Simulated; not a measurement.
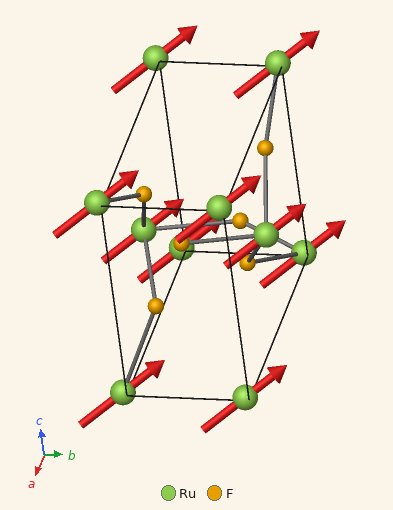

Crystal structure, ball-and-stick style, seen from a general direction. The outline marks the cell (the run's own, in a reduced setting). Arrows are the site magnetic moments above 0.25 μB (those induced on non-metal atoms are left out); longer means larger, in their computed directions (spin part only); red points roughly along the largest moment (counted as +), blue roughly against it and purple across it.

This is one of several states within 2 meV/atom of each other for RuF3. Theory: DFT, PAW plane waves, r2SCAN, spin-orbit. Numerical settings: an energy cutoff of 500 eV, k-points about 0.38 Å⁻¹ apart, Fermi-Dirac smearing of 0.1 eV, spinor wavefunctions.

Question: What order do the moments form, and how large are they?

Answer: Ferromagnetic (within this cell). Site moments: 2 Ru +0.6 to +0.8 μB. The net spin moment of the whole cell is 2.0 μB, including what lies between the atoms and on sites without an arrow.

The picture shows a known structure type with the cell strained and the atoms shaken on purpose; the geometry isn't optimised. The program was used for an electronic-structure calculation on it.

At this level of theory the cell isn't at rest (compressed, at 4 GPa and force components up to 8.0 eV/Å), so its distances can differ from those at equilibrium, the more so the softer the solid, and its magnetic state may change on relaxation.

The run behind this (8 atoms in its input) took 3.3 min (wall time) on 4 threads (processor not recorded). The program was a development build.
